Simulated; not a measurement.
Run report: BP, band-structure calculation

System: BP (P6₃mc, 4 atoms in the cell).
Method: DFT, PBE, plane waves, PAW, no spin polarisation.

The structure was built on a prototype by a generator. The geometry comes from this level: r2SCAN (a point of a series of strains). It belongs to a series of runs on one base structure; here: hydrostatic strain +2.5%. Figures and captions count atoms from 1; the log counts them from 0 in places.

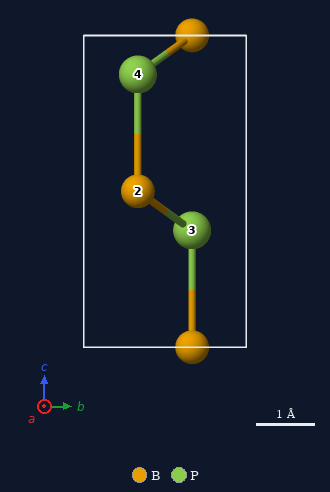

*The structure as given in the input (ball-and-stick view of the cell of the calculation, along the a axis; atoms are numbered from 1 in the order of the input).*

Near neighbours in the crystal (not all of them lie inside the picture): B has 4 P at 2.01 to 2.03 Å; P has 4 B at 2.01 to 2.03 Å.

**Summary**

```json
{"quantity": "outcome", "value": "converged"}
{"quantity": "space group (tolerance 0.01 Å)", "value": "P6₃mc (186)"}
{"quantity": "electrons treated", "value": "16"}
{"quantity": "free energy", "value": "−1824.7490 eV"}
{"quantity": "Fermi energy", "value": "9.196 eV"}
{"quantity": "gap on the k-point mesh", "value": "1.31 eV"}
{"quantity": "pressure", "value": "−9.51 GPa"}
{"quantity": "largest force (length of the vector)", "value": "0.001 eV/Å"}
{"quantity": "hardware", "value": "2 threads of an x86-64 CPU, shared host"}
{"quantity": "wall time", "value": "10 s (CPU time 13 s)"}
{"quantity": "peak memory", "value": "0.38 GiB"}
```

**Remarks**

The cell is under a tension of 9.5 GPa at this level, so it is not at its volume of zero pressure.

**Input file**
```yaml
crystal:
  lattice:
    - [3.270583338, -1.0e-10, 0.0]
    - [-1.6352916689, 2.8324082559, 0.0]
    - [0.0, 0.0, 5.4277558061]
  atoms:
    - { symbol: B, position: [0.3333333333, 0.6666666667, 0.0001899413] }
    - { symbol: B, position: [0.6666666667, 0.3333333333, 0.5001899413] }
    - { symbol: P, position: [0.3333333333, 0.6666666667, 0.3748100587] }
    - { symbol: P, position: [0.6666666667, 0.3333333333, 0.8748100587] }
kpoints:
  mp_grid: { grid: [12, 12, 6] }
  band_path:
    path:
      - [0.0, 0.0, 0.0]
      - [0.5, 0.0, 0.0]
      - [0.3333333333, 0.3333333333, 0.0]
      - [0.0, 0.0, 0.5]
      - [0.5, 0.0, 0.5]
      - [0.3333333333, 0.3333333333, 0.5]
      - [0.0, 0.5, 0.0]
    npoints: 1
hamiltonian:
  xc: pbe
scf:
  occupations: { method: fermi_dirac, width: 0.02 }
  n_extra_bands: 5
output:
  forces: true
  stress: true
  eigenvalues: true
```

Launch command:
```bash
dft run input.yaml --threads 2 --pin off --max-ram 2211MiB --backend cpu --events-out ev --progress --plain --runs-dir out
```

**What the program printed**
```
scf.n_extra_bands = 5 over 8 filled bands (N_el = 16.0): the run solves 13 bands
Engine: dft, x86_64-unknown-linux-gnu
Pseudopotentials: kind: paw
Pseudopotential: B, paw, valence charge 3, recommended cutoff 420 eV (normal), B.paw
Pseudopotential: P, paw, valence charge 5, recommended cutoff 420 eV (normal), P.paw
Functional definition: PBE
  parameter kappa = 0.804
  parameter beta = 0.06672455060314922
  exchange = pbe_x(kappa = kappa, mu = beta*pi^2/3)
  correlation = pbe_c(beta = beta)
Crystal: 4 atoms, lattice volume = 50.281 Å³
Basis set: ecut = 420 eV, 1003 PW (Γ), exchange–correlation on 48×48×80 points (8 copies of the dense FFT grid, shifted against one another)
Bands: 13, of which v1, the nominal top of the filled ones, is band 8 counted from 1 (7 counted from 0)
Symmetry: 12 space group operations
Space group: P63mc (ITA 186), of the structure as read, at distance tolerance 3.7e-5 Å
k-points: 76 of 864 (time reversal used)
Non-local potential: B, projectors of the file, l = 0: 2, l = 1: 2, l = 2: 1
Non-local potential: P, projectors of the file, l = 0: 2, l = 1: 2, l = 2: 2
PAW form: soft (Blöchl's): semilocal exchange-correlation on the pseudo side does not see the compensation charge
PAW one-centre angular grid: B, 110 points (default); XC on 64 Gauss nodes
PAW one-centre angular grid: P, 110 points (default); XC on 64 Gauss nodes
Initial density: superposition of atomic densities (neutral atoms: chi_scale 0, normalization atom), corrected by the library's trained network
Initial wavefunctions: pseudopotential atomic-orbital guess
Functional: x = pbe(κ = 0.804, μ = 0.2195149727645171), c = pbe(β = 0.06672455060314922)
SCF iter   1: F=—  HF=-1824.748540 eV  |F-HF|=—  |Δ(HF+E_count)|=         —  Δρ=1.48e-3  dr2=6.93e-4  ethr=1.77e-3  ⟨swp⟩=6.4  Hψ=7094  notcnv=0
preconditioner: auto → none  [insulator: Δε(μ)=1.309 eV  Ē_g=10.783 eV  σ=0.020 eV  W_gap=1.00  n_scr=8 (ndim 8)  ℏωp=20.9 eV  f_vac=0.000  D(μ)=0.00/eV (n_scr^D=0)  ε∞_Penn≈4.8]
SCF iter   2: F=—  HF=-1824.748987 eV  |F-HF|=—  |Δ(HF+E_count)|=   4.47e-4  Δρ=7.35e-4  dr2=1.78e-4  ethr=4.33e-6  ⟨swp⟩=2.0  Hψ=2333  notcnv=0  defer=20
SCF iter   3: F=—  HF=-1824.749020 eV  |F-HF|=—  |Δ(HF+E_count)|=   3.27e-5  Δρ=2.97e-4  dr2=2.29e-5  ethr=1.12e-6  ⟨swp⟩=2.1  Hψ=1453  notcnv=0  defer=20
SCF iter   4: F=—  HF=-1824.749043 eV  |F-HF|=—  |Δ(HF+E_count)|=   2.33e-5  Δρ=8.08e-5  dr2=2.86e-6  ethr=1.43e-7  ⟨swp⟩=2.0  Hψ=1514  notcnv=0  defer=20
iter 5 did not close the SCF: its close was put off for the readings that it lacked (scf_convergence_deferred on its scf_iter line)
SCF iter   5: F=-1824.749044 eV  HF=-1824.749044 eV  |F-HF|=2.71e-8  |Δ(HF+E_count)|=   8.42e-7  Δρ=9.17e-6  dr2=5.32e-8  ethr=1.79e-8  ⟨swp⟩=2.0  Hψ=1457  notcnv=0  defer=20
SCF iter   6: F=-1824.749044 eV  HF=-1824.749044 eV  |F-HF|=1.60e-10  |Δ(HF+E_count)|=  8.16e-10  Δρ=1.01e-6  dr2=4.72e-10  ethr=3.33e-10  ⟨swp⟩=6.5  Hψ=5442  notcnv=0
SCF 1 converged in 6 iterations: F = -1824.749044 eV  dr2 = 4.72e-10
  greatest PAW one-centre occupation: 0.772 electrons in one spin orbital (limit 2), on the P atom at site 2 (counted from 0), in its partial waves of l = 0
NSCF: frozen V_eff on 7 k-points
SCF converged after 6 iterations
Free energy (F): -1824.749044 eV
Harris-Foulkes:  -1824.749044 eV  (|F-HF|=1.60e-10)
Internal energy: -1824.749044 eV  (E = F + TS)
E sigma→0 (E₀):  -1824.749044 eV
Fermi energy:    9.195872 eV
--- Per-component energies (eV) ---
  E_band       = 33.258440
  E_kinetic    = 236.375953
  E_local      = -147.557192  (includes V_loc(G=0)·N_el)
  E_nonlocal   = 89.169666
  E_hartree    = 36.657366
  E_xc         = -187.310108
  E_vxc        = -197.931504  (∫ρ·V_xc dr)
  E_paw        = -1295.565304  (= ΣΔE_a)
  E_vpaw       = -20.113148  (= ΣTr[D̂ρ^β])
  E_aug_tail   = -0.000000  (compensation charges beyond the density's cutoff)
  E_ewald      = -556.519425
  E_smearing   = -0.000000  (= −TS)
  E_closure    = -0.000000  (closes the sum)
  Σ components = -1824.749044   (vs F -1824.749044, Δ=0.00e0)
--- Forces (eV/Å), atoms counted from 1 ---
  atom   1  B     -0.00000000     0.00000000     0.00114191
  atom   2  B      0.00000000    -0.00000000     0.00114191
  atom   3  P     -0.00000000     0.00000000    -0.00113964
  atom   4  P      0.00000000    -0.00000000    -0.00113964
  max |Σ_I F_I| component: 4.54e-6 eV/Å
--- Stress (GPa, compression-positive) ---
       -9.326081      -0.000000      -0.000000
       -0.000000      -9.326081       0.000000
       -0.000000       0.000000      -9.866849
  P = ⅓ Tr σ = -9.5063 GPa (-95.063 kbar)
--- Band table (eV; the first three rows and the last of 76) ---
  k-point 0: bands = ["-6.5426", "-3.5867", "-0.2302", "6.5800", "6.5800", "8.1843", "8.5449", "8.5449", "11.2918", "11.2918", "11.3929", "11.6521", "14.1268"]
  k-point 1: bands = ["-6.4274", "-4.0112", "0.4086", "6.6714", "6.6714", "7.2610", "8.3320", "8.3320", "11.4641", "11.5013", "11.5013", "12.0193", "13.8852"]
  k-point 2: bands = ["-6.0854", "-4.7985", "1.8305", "5.4774", "6.9381", "6.9381", "7.8591", "7.8591", "11.6663", "12.0011", "12.0011", "12.1755", "13.3100"]
  k-point 75: bands = ["-2.2889", "-2.2889", "0.2551", "0.2551", "2.5879", "2.5879", "5.8912", "5.8912", "11.5635", "11.5635", "13.4872", "13.4872", "16.2783"]
```

**File bands.tsv**
```
# k_distance	band_0	band_1	band_2	band_3	band_4	band_5	band_6	band_7	band_8	band_9	band_10	band_11	band_12
# fermi_ev = 9.195872
# lock_threshold_ev = 1e-6
# [0, 0, 0] at k_distance = 0.000000
# [0.5, 0, 0] at k_distance = 1.109160
# [0.3333333333, 0.3333333333, 0] at k_distance = 1.749533
# [0, 0, 0.5] at k_distance = 3.154995
# [0.5, 0, 0.5] at k_distance = 4.264155
# [0.3333333333, 0.3333333333, 0.5] at k_distance = 4.904529
# [0, 0.5, 0] at k_distance = 5.767714
# levels_relative_to = fermi_ev
# free_energy_ev = -1824.749044
# largest_residual_norms_ev = 8.224e-4 9.113e-4 9.144e-4 1.099e-3 1.280e-3 1.433e-3 1.540e-3 1.558e-3 9.064e-4 1.725e-3 1.423e-3 1.597e-3 1.167e-3
0.000000	-15.738460	-12.782610	-9.426117	-2.615912	-2.615912	-1.011583	-0.651003	-0.651003	2.095893	2.095893	2.197022	2.456208	4.930943
1.109160	-12.833145	-11.430087	-8.929599	-7.587367	-6.613881	-4.690989	-4.498447	-2.590519	0.660229	3.121786	3.833112	3.957586	5.265260
1.749533	-11.734118	-11.734118	-7.797969	-7.797969	-7.554393	-5.277531	-5.277531	-5.083890	0.721702	6.260658	6.260658	6.862579	6.862579
3.154995	-14.725814	-14.725814	-5.610612	-5.610612	-1.842483	-1.842483	-1.842483	-1.842483	2.754664	2.754664	3.439457	3.439457	3.439457
4.264155	-12.073776	-12.073776	-9.186627	-9.186627	-3.851164	-3.851164	-3.769793	-3.769793	1.490593	1.490593	2.118430	2.118430	6.882476
4.904529	-11.484722	-11.484722	-8.940743	-8.940743	-6.608001	-6.608001	-3.304624	-3.304624	2.367644	2.367644	4.291281	4.291281	7.082462
5.767714	-12.833145	-11.430087	-8.929599	-7.587367	-6.613881	-4.690989	-4.498447	-2.590519	0.660229	3.121786	3.833112	3.957586	5.265260
```

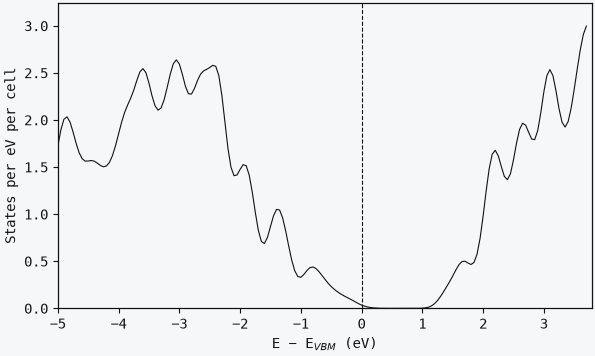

*Density of states (the curve is built from the levels of the k mesh with Gaussians 0.3 eV wide, which also blur the band edges), with energies from the valence-band top.*

There is a gap of 1.31 eV on the k-point mesh. Small ripples come from the finite k-point mesh.
